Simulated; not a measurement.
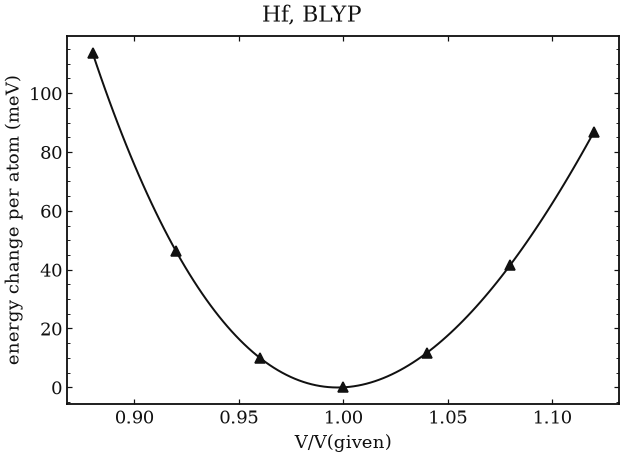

Plotted: energy change per atom against V/V(given) for Hf, space group Im-3m (No. 229).

The given structure:
```yaml
crystal:
  lattice:
    - [-1.78900, 1.78900, 1.78900]
    - [1.78900, -1.78900, 1.78900]
    - [1.78900, 1.78900, -1.78900]
  atoms:
    - { symbol: Hf, position: [0.00000, 0.00000, 0.00000] }
```

Method: plane-wave DFT, scalar-relativistic PAW made under PBE with cores redone for the functional, no dispersion; the given relaxed cell is scaled uniformly, energy at zero smearing counts from the unscaled cell, pressure at the given Fermi-Dirac smearing is positive in compression. Level: BLYP, no spin polarisation.

wave cutoff 420 eV; smearing width 0.1 eV; k mesh 14×14×14.

V(given) is 22.90 Å³/atom.

From this curve and the settings, what does the calculation give for the pressure at the same points?

The pressure falls from 15.25 GPa at V/V(given) 0.88 to −8.77 GPa at 1.12, and changes sign near 1.00.

```csv
V/V(given),pressure (GPa)
0.88,15.25
0.92,9.27
0.96,4.27
1.00,0.09
1.04,-3.40
1.08,-6.33
1.12,-8.77
```

Timing: 7 timed runs behind this (BLYP equation of state) took 1.1 to 1.6 s of wall time each (median 1.1 s), on 2 threads (processor not recorded). The program was a development build.
